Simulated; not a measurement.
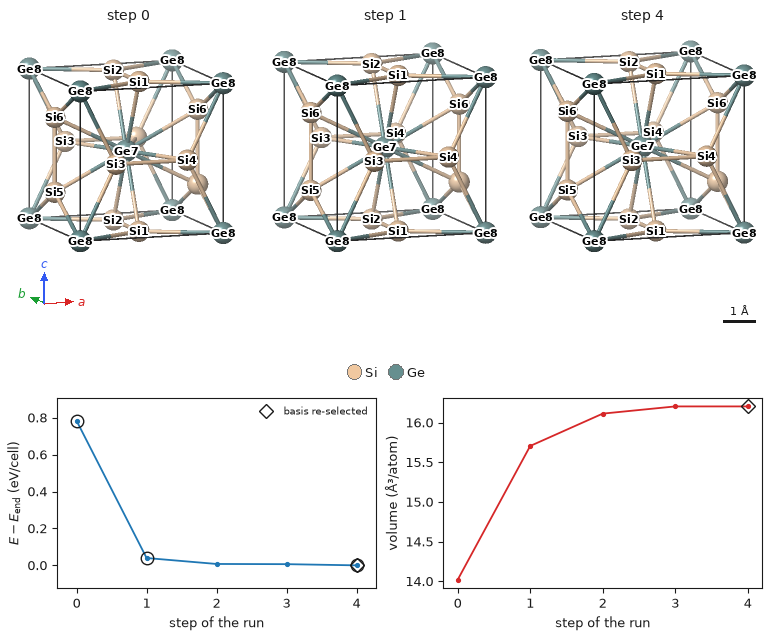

Frames of a relaxation of crystalline Si3Ge (a generated structure, set up in Pm-3n) (coarse preliminary run), marked on the history of the run. A ball-and-stick model of the cell of the calculation, seen slightly off an axis.

The calculation used an electronic-structure code, DFT PBE, scalar-relativistic, plane waves, PAW. Settings: plane-wave cutoff 420 eV; k-point mesh 4 × 4 × 4; occupations gaussian; smearing width 0.1 eV; no spin polarisation; cell and atoms relaxed; force threshold 0.04 eV/Å; at most 70 steps.

Describe the path.

Answer. The atoms keep their places relative to the cell (all moves are under 0.005 Å). Cell: a = b = c 4.822 → 5.061 Å (+4.9 %). Volume +15.6 %. Some distances before and after: Si1–Ge7 2.696 → 2.829 Å, Si1–Si2 2.411 → 2.530 Å. The space group stays Pm-3n (No. 223). After 3 accepted moves (4 points after the start) the energy has fallen by 0.783 eV per cell of the calculation. All forces vanish by symmetry, so only the cell relaxes. Pressure: 16.01 GPa at the start and 0.10 GPa at the end. The SCF was repeated once at an unchanged geometry on a basis and grid sized afresh for the cell, which shifted the energy by 6.5 meV per cell of the calculation at most. Energy changes below include the shifts from bases selected anew. From step 0 to 1: volume +12.0 %, energy −0.743 eV per cell of the calculation. From step 1 to 4: volume +3.2 %, energy −39.7 meV per cell of the calculation.

The PBE cell relaxation behind this (8 atoms in its input) took 14 s on one thread of Arm Neoverse V1, with a peak memory of 0.37 GiB. The command was `dft run input.yaml --threads 1 --pin off --max-ram 2560MiB --backend cpu --events-out ev --progress --plain --runs-dir out`. The host was shared with other jobs. The program was a development build.
